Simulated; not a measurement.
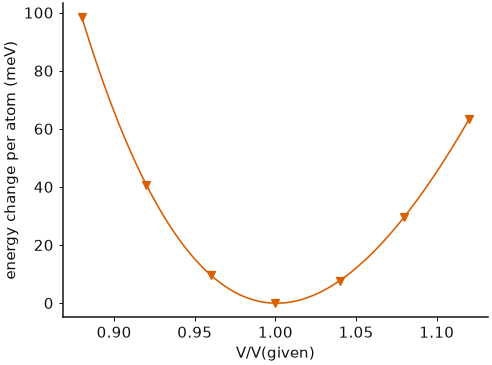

The figure shows the energy change per atom against V/V(given).

Method: plane-wave DFT, scalar-relativistic PAW made under PBE with cores redone for the functional, no dispersion; the given relaxed cell is scaled uniformly, energy at zero smearing counts from the unscaled cell, pressure at the given Fermi-Dirac smearing is positive in compression. Level: r2SCAN, no spin polarisation.

> For which of these solids was it computed?
A. Nb, Pm-3m (No. 221), 19.9 Å³/atom
B. Bi, Im-3m (No. 229), 31.2 Å³/atom
C. Tl, Fm-3m (No. 225), 29.9 Å³/atom
D. Li, P6_3/mmc (No. 194), 21.0 Å³/atom

B, Bi: energy change per atom from 0.00 meV to 98.47 meV, V0 31.24 Å³/atom, B0 55.6 GPa. The others give: Nb, energy change per atom from 0 meV to 137 meV, V0 19.76 Å³/atom, B0 139 GPa; Li, energy change per atom from 0.00 meV to 14.82 meV, V0 21.01 Å³/atom, B0 13 GPa; Tl, energy change per atom from 0.00 meV to 55.80 meV, V0 29.86 Å³/atom, B0 32.3 GPa.

Run times: 28 timed runs behind this (r2SCAN equation of state) needed 2.7 to 11 s of wall time each (median 6.2 s), on one thread of Intel Xeon Platinum 8259CL (Skylake/Cascade Lake). The hosts were shared, so the times are rough. The program was a development build.
